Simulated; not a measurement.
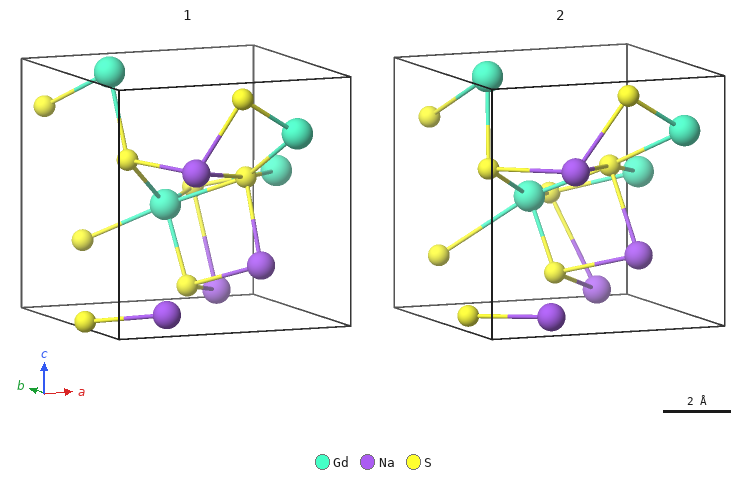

Two geometries of an amorphous cell of composition NaGdS$_{2}$ (coarse preliminary run), drawn at one scale. One is the start of a relaxation, the other its converged end. Style: ball-and-stick. Shown: the cell of the calculation, slightly off an axis.

The calculation used DFT PBEsol, scalar-relativistic, plane waves, PAW. Set-up: plane-wave cutoff 420 eV; k-point mesh 1 × 1 × 1; occupations gaussian; smearing width 0.05 eV; collinear spin; cell relaxed at fixed shape; force threshold 0.05 eV/Å; at most 45 steps.

### Which of the two is the end point?

Structure 1 is the relaxed one. The largest move relative to the cell is that of an S atom, 0.73 Å roughly along [3 0 2]. Largest moves by element: S 0.73 Å, Gd 0.60 Å, Na 0.39 Å. Cell: a = b = c 7.607 → 7.578 Å (−0.4 %). Volume −1.1 %. Among the contacts that change: Gd–S 3.105 → 4.079 Å, Na–S 2.806 → 3.659 Å, Gd–S 3.740 → 3.054 Å, Na–S 3.135 → 3.763 Å. New bonds form, among them: Gd–S (3.74 → 3.05 Å). Bonds break, among them: Gd–S (3.10 → 4.08 Å). Bond angles that change, for instance: Gd–S–Na 152.0° → 125.1°, S–Gd–S 128.6° → 103.5°, Na–S–Na 152.4° → 128.9°. Over 9 accepted moves (10 points after the start) the energy falls by 75.8 meV per atom. Largest force component: 1.3 eV/Å at the start, 0.034 eV/Å at the end. The pressure goes from −1.18 to 0.01 GPa. At 1 point the geometry stayed and the basis and grid were re-selected for the new cell (energy shift of less than 0.05 meV per atom at most each time).

Limits of the set-up: the periodic images lie only 7.6 Å apart, so the values are limited by the cell's size.

The PBEsol cell relaxation behind this (16 atoms in its input) took 25 s (wall time) on 8 threads of Arm Neoverse V1, with a peak memory of 0.72 GiB. Launch command: `dft run input.yaml --threads 8 --pin off --max-ram 14336MiB --backend cpu --events-out ev --progress --plain --runs-dir out`. The host was shared, and the program was a development build.
